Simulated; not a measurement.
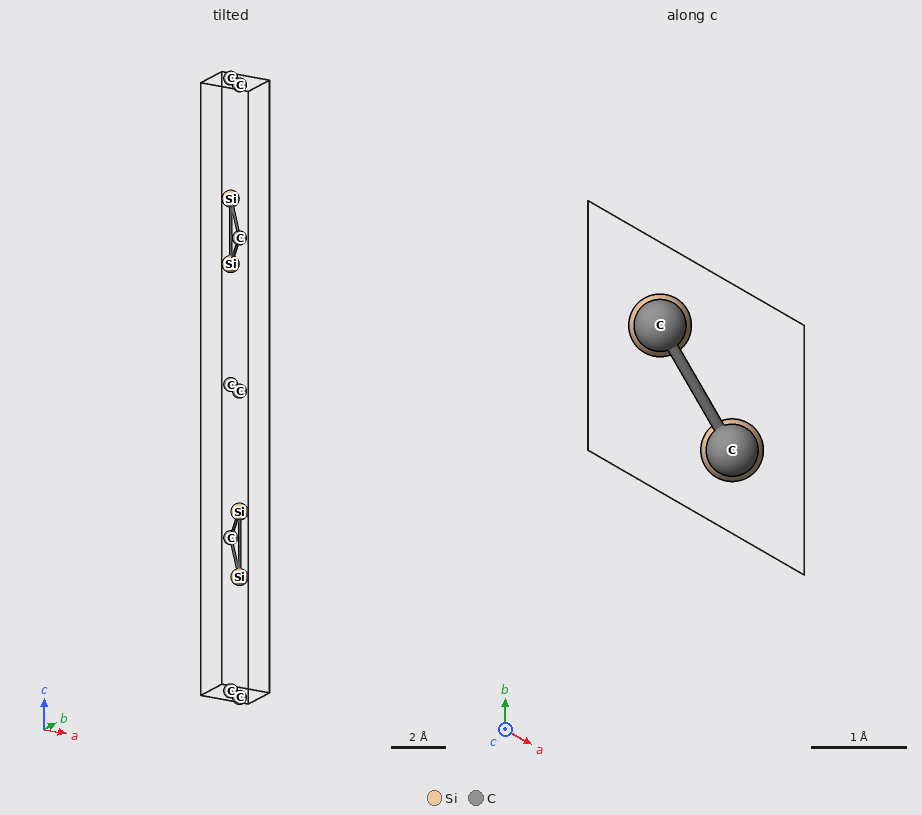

The figure gives a ball-and-stick picture of the atoms, viewed slightly off an axis and along the c axis. The wireframe shows the conventional unit cell. Cell: a = 2.63 Å, b = 2.63 Å, c = 23.18 Å, α = 90.00°, β = 90.00°, γ = 120.00°.

The cell started as a structure type filled with these elements by a generator (whether the compound takes this form wasn't checked). Earlier steps of the study, as a rule a relaxation of our own, may have changed the cell and positions, so they can lie some per cent off the listed ones. An electronic-structure calculation with the program was run on it.

### Describe the crystal.

It has the composition Si₂C₃. The structure has P6_3/mmc (No. 194) symmetry and a primitive hexagonal lattice. One cell contains 4 Si, 6 C, 10 atoms in all. Taking every contact within bonding distance, one finds Si 4 and C 3 to 6 (mean 4.0).

The calculation used DFT PBE, scalar-relativistic, plane waves, PAW, with a cutoff energy of 420 eV, k-mesh 18×18×2, Gaussian smearing of 0.1 eV, no spin polarisation.

### What is the band gap, if any?

No gap: in this calculation bands cross the Fermi level.

### What net charge does each kind of atom have (Bader)?

Si +1.47 e; C -2.93 to 0.00 e.

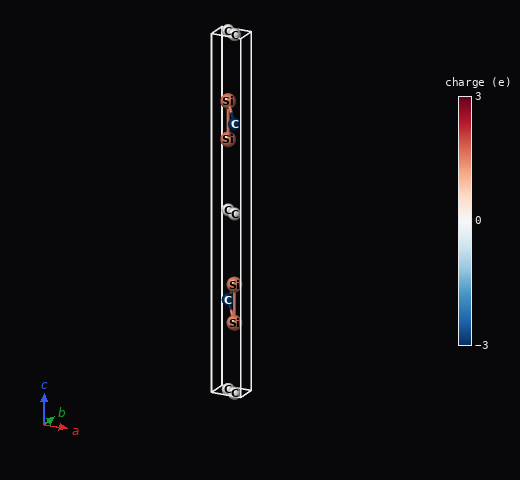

The atoms coloured by those charges. The run's cell of 10 atoms is drawn, so axes and origin can differ from the first picture.

### Does the calculation find this structure at rest?

Yes. All forces vanish to within 0.01 eV/Å. The pressure is 0.0 GPa, close to zero.

The PBE single point behind this (10 atoms in its input) took 6.9 min of wall time on one thread of Intel Xeon at 2.5 GHz (Skylake/Cascade Lake), with a peak memory of 0.75 GiB. Launch command: `dft run input.yaml --threads 1 --pin off --max-ram 2560MiB --backend cpu --events-out ev --progress --plain --runs-dir out`. The host was shared, so the time is rough. The program was a development build.
